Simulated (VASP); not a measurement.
GaP: geometry relaxation (part 4 of 5)

Continued. System: GaP (C2/m, 8 atoms in the cell). Method: Kohn-Sham DFT of a periodic cell, PBEsol, VASP PAW PBE potentials, recommended, no spin polarisation (VASP 6.6.1); cutoff 600 eV, 8×8×4 k-mesh, Gaussian smearing of 0.03 eV. 

Geometry of the input (Å; fractional positions):
```
2.4655  -2.3594  0.0000
2.4655  2.3594  0.0000
-2.0953  0.0000  9.3204
Ga 0.0443  0.0443  0.3664
Ga 0.9557  0.9557  0.6336
Ga 0.2504  0.2504  0.1190
Ga 0.7496  0.7496  0.8810
P  0.5549  0.5549  0.3935
P  0.4451  0.4451  0.6065
P  0.7510  0.7510  0.1347
P  0.2490  0.2490  0.8653
```

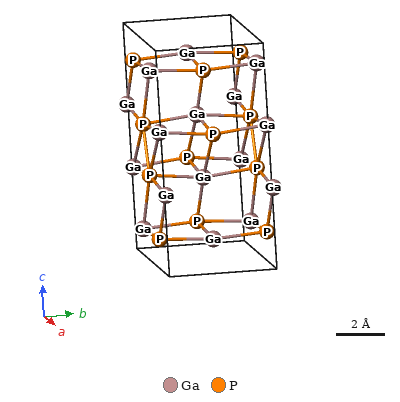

The input geometry (ball-and-stick view of the cell 2 times as large as that of the calculation, set on its symmetry axes, seen slightly off an axis).

### Parts of OUTCAR, continued
```
  FORCE on cell =-STRESS in cart. coord.  units (eV):
  Direction    XX          YY          ZZ          XY          YZ          ZX
  --------------------------------------------------------------------------------------
  -------------------------------------------------------------------------------------
  Total       20.1614494     20.1837225     20.0216685      0.0000000      0.0000000      0.0459248
  in kB      306.9117892    307.2508459    304.7839459      0.0000000      0.0000000      0.6990999
  external PRESSURE =      -0.6844730 kB  Pullay stress =     307.0000000 kB

 VOLUME and BASIS-vectors are now :
 -----------------------------------------------------------------------------
  energy-cutoff  :      600.00
  volume of cell :      105.25
      direct lattice vectors                 reciprocal lattice vectors
     2.456311058 -2.345843446  0.012370657     0.203328180 -0.213142953  0.045490118
     2.456311058  2.345843446  0.012370657     0.203328180  0.213142953  0.045490118
    -2.040970838  0.000000000  9.122572227    -0.000551446  0.000000000  0.109494832

 POSITION                                       TOTAL-FORCE (eV/Angst)
 -----------------------------------------------------------------------------------
     -0.50801      0.00000      3.35910        -0.006057      0.000000     -0.005217
      3.37966      0.00000      5.78822         0.006057      0.000000      0.005217
      0.95949      0.00000      1.09136        -0.008211      0.000000      0.001474
      1.91216      0.00000      8.05595         0.008211      0.000000     -0.001474
      1.92859      0.00000      3.57869        -0.014069      0.000000      0.014777
      0.94306      0.00000      5.56862         0.014069      0.000000     -0.014777
      3.38191      0.00000      1.25420        -0.001314      0.000000      0.011055
     -0.51026      0.00000      7.89311         0.001314      0.000000     -0.011055
 -----------------------------------------------------------------------------------
    total drift:                               -0.000000     -0.000000     -0.000000

  FREE ENERGIE OF THE ION-ELECTRON SYSTEM (eV)
  ---------------------------------------------------
  free  energy   TOTEN  =       -35.0111628571 eV

  energy  without entropy=      -35.0108564593  energy(sigma->0) =      -35.01100966

  enthalpy is  TOTEN    =       -14.8439187349 eV   P V=       20.1672441222

--------------------------------------- Ionic step       23  -------------------------------------------

 number of electron      72.0000001 magnetization

------------------------ aborting loop because EDIFF is reached ----------------------------------------

  FORCE on cell =-STRESS in cart. coord.  units (eV):
  Direction    XX          YY          ZZ          XY          YZ          ZX
  --------------------------------------------------------------------------------------
  -------------------------------------------------------------------------------------
  Total       20.2529914     20.2003716     20.2705897      0.0000000      0.0000000      0.0204254
  in kB      308.5824864    307.7807499    308.8506214      0.0000000      0.0000000      0.3112097
  external PRESSURE =       1.4046192 kB  Pullay stress =     307.0000000 kB

 VOLUME and BASIS-vectors are now :
 -----------------------------------------------------------------------------
  energy-cutoff  :      600.00
  volume of cell :      105.15
      direct lattice vectors                 reciprocal lattice vectors
     2.456182207 -2.345608025  0.013052385     0.203326345 -0.213164346  0.045466754
     2.456182207  2.345608025  0.013052385     0.203326345  0.213164346  0.045466754
    -2.038294812  0.000000000  9.115210481    -0.000582300  0.000000000  0.109576526

 POSITION                                       TOTAL-FORCE (eV/Angst)
 -----------------------------------------------------------------------------------
     -0.50691      0.00000      3.35596        -0.008442      0.000000      0.001014
      3.38098      0.00000      5.78535         0.008442      0.000000     -0.001014
      0.95886      0.00000      1.09024        -0.008495      0.000000      0.003130
      1.91521      0.00000      8.05107         0.008495      0.000000     -0.003130
      1.92883      0.00000      3.57703        -0.000292      0.000000     -0.005349
      0.94524      0.00000      5.56429         0.000292      0.000000      0.005349
      3.38064      0.00000      1.25492        -0.002511      0.000000      0.006847
     -0.50657      0.00000      7.88640         0.002511      0.000000     -0.006847
 -----------------------------------------------------------------------------------
    total drift:                                0.000000      0.000000      0.000000

  FREE ENERGIE OF THE ION-ELECTRON SYSTEM (eV)
  ---------------------------------------------------
  free  energy   TOTEN  =       -34.9931074353 eV

  energy  without entropy=      -34.9928184381  energy(sigma->0) =      -34.99296294

  enthalpy is  TOTEN    =       -14.8439783134 eV   P V=       20.1491291219

--------------------------------------- Ionic step       24  -------------------------------------------

 number of electron      72.0000001 magnetization

 Free energy of the ion-electron system (eV)
  ---------------------------------------------------
  ext. energy  EPLUGINS =         0.00000000
  ---------------------------------------------------
  free energy    TOTEN  =       -34.99826821 eV

  energy without entropy =      -34.99797691  energy(sigma->0) =      -34.99812256

 E-fermi :  10.1782     XC(G=0): -12.4426     alpha+bet :-16.7379

 val. band max:       10.1624688373   @ k =   0.0000   0.0000   0.2500
 cond. band min:      10.2042893751   @ k =   0.5000   0.3750   0.5000
 fundamental gap:      0.0418205378
 Fermi energy:        10.1782232893

 k-point     1 :       0.0000    0.0000    0.0000
  band No.  band energies     occupation
      1      -6.1517      2.00000
      2      -5.5938      2.00000
      3      -5.5094      2.00000
      4      -5.4204      2.00000
      5      -5.2945      2.00000
      6      -5.2610      2.00000
      7      -5.2478      2.00000
      8      -5.2010      2.00000
      9      -5.1932      2.00000
     10      -5.1895      2.00000
     11      -5.1694      2.00000
     12      -5.1670      2.00000
     13      -5.1668      2.00000
     14      -5.1088      2.00000
     15      -5.0917      2.00000
     16      -5.0907      2.00000
     17      -5.0591      2.00000
     18      -5.0565      2.00000
     19      -5.0323      2.00000
     20      -4.9981      2.00000
     21      -4.9760      2.00000
     22      -4.1872      2.00000
     23      -3.9071      2.00000
     24       0.4419      2.00000
     25       1.8490      2.00000
     26       5.9551      2.00000
     27       6.1441      2.00000
     28       6.5047      2.00000
     29       6.6757      2.00000
     30       6.7024      2.00000
     31       6.8674      2.00000
     32       7.6821      2.00000
     33       8.1346      2.00000
     34       8.1497      2.00000
     35       8.1873      2.00000
     36       9.5666      2.00000
     37      10.1198      1.99410
     38      11.6056      0.00000
     39      11.8255      0.00000
     40      12.8674      0.00000
     41      13.2823      0.00000
     42      14.3909      0.00000
     43      14.4774      0.00000

 k-point     2 :       0.1250    0.0000    0.0000
  band No.  band energies     occupation
      1      -5.9762      2.00000
      2      -5.5646      2.00000
      3      -5.4776      2.00000
      4      -5.3821      2.00000
      5      -5.2973      2.00000
      6      -5.2514      2.00000
      7      -5.2360      2.00000
      8      -5.2092      2.00000
      9      -5.1989      2.00000
     10      -5.1968      2.00000
     11      -5.1826      2.00000
     12      -5.1713      2.00000
     13      -5.1549      2.00000
     14      -5.1229      2.00000
     15      -5.1057      2.00000
     16      -5.0838      2.00000
     17      -5.0614      2.00000
     18      -5.0580      2.00000
     19      -5.0337      2.00000
     20      -5.0014      2.00000
     21      -4.9786      2.00000
     22      -4.0962      2.00000
     23      -3.6682      2.00000
     24       0.4685      2.00000
     25       2.0477      2.00000
     26       3.9969      2.00000
     27       4.7653      2.00000
     28       6.3610      2.00000
     29       6.4906      2.00000
     30       6.7725      2.00000
     31       7.2216      2.00000
     32       7.3346      2.00000
     33       7.8561      2.00000
     34       8.6757      2.00000
     35       9.1635      2.00000
     36       9.9444      2.00000
     37      10.7229      0.00000
     38      11.9257      0.00000
     39      12.2222      0.00000
     40      13.5091      0.00000
     41      13.7480      0.00000
     42      13.7760      0.00000
     43      14.9750      0.00000

 k-point     3 :       0.2500    0.0000    0.0000
  band No.  band energies     occupation
      1      -5.5741      2.00000
      2      -5.4969      2.00000
      3      -5.3933      2.00000
      4      -5.3186      2.00000
      5      -5.2891      2.00000
      6      -5.2479      2.00000
      7      -5.2331      2.00000
      8      -5.2207      2.00000
      9      -5.2082      2.00000
     10      -5.1944      2.00000
     11      -5.1821      2.00000
     12      -5.1663      2.00000
     13      -5.1610      2.00000
     14      -5.1315      2.00000
     15      -5.1067      2.00000
     16      -5.0808      2.00000
     17      -5.0525      2.00000
     18      -5.0425      2.00000
     19      -5.0113      2.00000
     20      -4.9952      2.00000
     21      -4.9805      2.00000
     22      -3.7274      2.00000
     23      -3.0526      2.00000
     24       0.4636      2.00000
     25       1.5494      2.00000
     26       2.3869      2.00000
     27       3.5143      2.00000
     28       4.1540      2.00000
     29       5.8134      2.00000
     30       7.0879      2.00000
     31       7.3753      2.00000
     32       7.8693      2.00000
     33       8.4755      2.00000
     34       8.8821      2.00000
     35       9.4047      2.00000
     36      10.9015      0.00000
     37      11.7397      0.00000
     38      12.0488      0.00000
     39      12.5331      0.00000
     40      12.9024      0.00000
     41      13.9860      0.00000
     42      14.1091      0.00000
     43      14.7550      0.00000

 k-point     4 :       0.3750    0.0000    0.0000
  band No.  band energies     occupation
      1      -5.4555      2.00000
      2      -5.4365      2.00000
      3      -5.3466      2.00000
      4      -5.3049      2.00000
      5      -5.2700      2.00000
      6      -5.2620      2.00000
      7      -5.2352      2.00000
      8      -5.2291      2.00000
      9      -5.2097      2.00000
     10      -5.2056      2.00000
     11      -5.1868      2.00000
     12      -5.1716      2.00000
     13      -5.1224      2.00000
     14      -5.1021      2.00000
     15      -5.0859      2.00000
     16      -5.0760      2.00000
     17      -5.0397      2.00000
     18      -5.0376      2.00000
     19      -5.0087      2.00000
     20      -4.9803      2.00000
     21      -4.3732      2.00000
     22      -3.0182      2.00000
     23      -2.3547      2.00000
     24      -0.3140      2.00000
     25       0.0754      2.00000
     26       1.9442      2.00000
     27       2.1434      2.00000
     28       3.8375      2.00000
     29       4.9175      2.00000
     30       7.5411      2.00000
     31       7.9974      2.00000
     32       8.4682      2.00000
     33       8.8019      2.00000
     34       9.1441      2.00000
     35       9.3844      2.00000
     36      11.2010      0.00000
     37      11.6066      0.00000
     38      12.0774      0.00000
     39      12.5051      0.00000
     40      12.5843      0.00000
     41      12.9956      0.00000
     42      13.5381      0.00000
     43      13.8691      0.00000

 k-point     5 :       0.5000    0.0000    0.0000
  band No.  band energies     occupation
      1      -5.4392      2.00000
      2      -5.4218      2.00000
      3      -5.3518      2.00000
      4      -5.2982      2.00000
      5      -5.2730      2.00000
      6      -5.2591      2.00000
      7      -5.2385      2.00000
      8      -5.2384      2.00000
      9      -5.2170      2.00000
     10      -5.2095      2.00000
     11      -5.1935      2.00000
     12      -5.1695      2.00000
     13      -5.1130      2.00000
     14      -5.1009      2.00000
     15      -5.0690      2.00000
     16      -5.0653      2.00000
     17      -5.0374      2.00000
     18      -5.0370      2.00000
     19      -5.0066      2.00000
     20      -4.9777      2.00000
     21      -3.6956      2.00000
     22      -2.4401      2.00000
     23      -2.3324      2.00000
     24      -1.1642      2.00000
     25       0.0644      2.00000
     26       0.6881      2.00000
     27       2.4256      2.00000
     28       3.2158      2.00000
     29       6.0773      2.00000
     30       6.1128      2.00000
     31       8.6000      2.00000
     32       8.8631      2.00000
     33       9.2747      2.00000
     34       9.4481      2.00000
     35       9.7739      2.00000
     36      10.6710      0.00000
     37      11.1915      0.00000
     38      11.6032      0.00000
     39      12.2121      0.00000
     40      12.2384      0.00000
     41      13.3839      0.00000
     42      13.4499      0.00000
     43      14.0115      0.00000

 [... the levels of 18 k-points are left out ...]

 k-point    24 :       0.2500    0.0000    0.2500
  band No.  band energies     occupation
      1      -5.5607      2.00000
      2      -5.4775      2.00000
      3      -5.4092      2.00000
      4      -5.3417      2.00000
      5      -5.2505      2.00000
      6      -5.2481      2.00000
      7      -5.2317      2.00000
      8      -5.2252      2.00000
      9      -5.2118      2.00000
     10      -5.1871      2.00000
     11      -5.1738      2.00000
     12      -5.1552      2.00000
     13      -5.1372      2.00000
     14      -5.1282      2.00000
     15      -5.0811      2.00000
     16      -5.0734      2.00000
     17      -5.0562      2.00000
     18      -5.0366      2.00000
     19      -5.0183      2.00000
     20      -4.9924      2.00000
     21      -4.9521      2.00000
     22      -4.3204      2.00000
     23      -2.1145      2.00000
     24      -0.4970      2.00000
     25       1.6485      2.00000
     26       2.6139      2.00000
     27       3.2473      2.00000
     28       5.0012      2.00000
     29       6.6674      2.00000
     30       6.8551      2.00000
     31       7.3775      2.00000
     32       7.5702      2.00000
     33       7.8877      2.00000
     34       8.5224      2.00000
     35       8.6080      2.00000
     36      10.7813      0.00000
     37      11.6775      0.00000
     38      12.2375      0.00000
     39      13.3083      0.00000
     40      13.6111      0.00000
     41      13.8052      0.00000
     42      14.6254      0.00000
     43      15.0988      0.00000

 [... further k-points ...]

------------------------ aborting loop because EDIFF is reached ----------------------------------------

  FORCE on cell =-STRESS in cart. coord.  units (eV):
  Direction    XX          YY          ZZ          XY          YZ          ZX
  --------------------------------------------------------------------------------------
  -------------------------------------------------------------------------------------
  Total       20.2203122     20.1819126     20.1945636      0.0000000      0.0000000      0.0288546
  in kB      308.0058127    307.4208900    307.6135966      0.0000000      0.0000000      0.4395274
  external PRESSURE =       0.6800998 kB  Pullay stress =     307.0000000 kB

 VOLUME and BASIS-vectors are now :
 -----------------------------------------------------------------------------
  energy-cutoff  :      600.00
  volume of cell :      105.18
      direct lattice vectors                 reciprocal lattice vectors
     2.456218857 -2.345674987  0.012858478     0.203326866 -0.213158261  0.045473403
     2.456218857  2.345674987  0.012858478     0.203326866  0.213158261  0.045473403
    -2.039055968  0.000000000  9.117304422    -0.000573519  0.000000000  0.109553275

 POSITION                                       TOTAL-FORCE (eV/Angst)
 -----------------------------------------------------------------------------------
     -0.50722      0.00000      3.35685        -0.007804      0.000000     -0.001053
      3.38060      0.00000      5.78617         0.007804      0.000000      0.001053
      0.95904      0.00000      1.09056        -0.008498      0.000000      0.002761
      1.91435      0.00000      8.05246         0.008498      0.000000     -0.002761
      1.92876      0.00000      3.57750        -0.004293      0.000000      0.000443
      0.94462      0.00000      5.56552         0.004293      0.000000     -0.000443
      3.38100      0.00000      1.25471        -0.002096      0.000000      0.007950
     -0.50762      0.00000      7.88831         0.002096      0.000000     -0.007950
 -----------------------------------------------------------------------------------
    total drift:                                0.000000     -0.000000     -0.000000

  FREE ENERGIE OF THE ION-ELECTRON SYSTEM (eV)
  ---------------------------------------------------
  free  energy   TOTEN  =       -34.9982682109 eV

  energy  without entropy=      -34.9979769059  energy(sigma->0) =      -34.99812256

  enthalpy is  TOTEN    =       -14.8439867110 eV   P V=       20.1542814999

 reached required accuracy - stopping structural energy minimisation
```

### CONTCAR
```
GaP
   1.00000000000000
     2.4562188571440076   -2.3456749871515932    0.0128584778050991
     2.4562188571440076    2.3456749871515932    0.0128584778050991
    -2.0390559684075327    0.0000000000000000    9.1173044218495995
  Ga              P
     4     4
Direct
     0.0495156930922267    0.0495156930922267    0.3680453183053445
     0.9504843069077733    0.9504843069077733    0.6319546816946555
     0.2445893322876464    0.2445893322876464    0.1189246103073764
     0.7554106677123537    0.7554106677123537    0.8810753896926236
     0.5548501893911419    0.5548501893911419    0.3908210562414426
     0.4451498106088581    0.4451498106088581    0.6091789437585575
     0.7445048849406565    0.7445048849406565    0.1355189503886523
     0.2554951150593430    0.2554951150593430    0.8644810496113478

  0.00000000E+00  0.00000000E+00  0.00000000E+00
  0.00000000E+00  0.00000000E+00  0.00000000E+00
  0.00000000E+00  0.00000000E+00  0.00000000E+00
  0.00000000E+00  0.00000000E+00  0.00000000E+00
  0.00000000E+00  0.00000000E+00  0.00000000E+00
  0.00000000E+00  0.00000000E+00  0.00000000E+00
  0.00000000E+00  0.00000000E+00  0.00000000E+00
  0.00000000E+00  0.00000000E+00  0.00000000E+00
```

Run time: the PBEsol cell relaxation behind this (8 atoms in its input) took 22 min (wall time) on 4 MPI ranks of Intel Xeon Platinum 8259CL (Skylake/Cascade Lake). Command: `mpirun -np 4 vasp_std > vasp.out`. The host was shared with other jobs, which can slow a run.
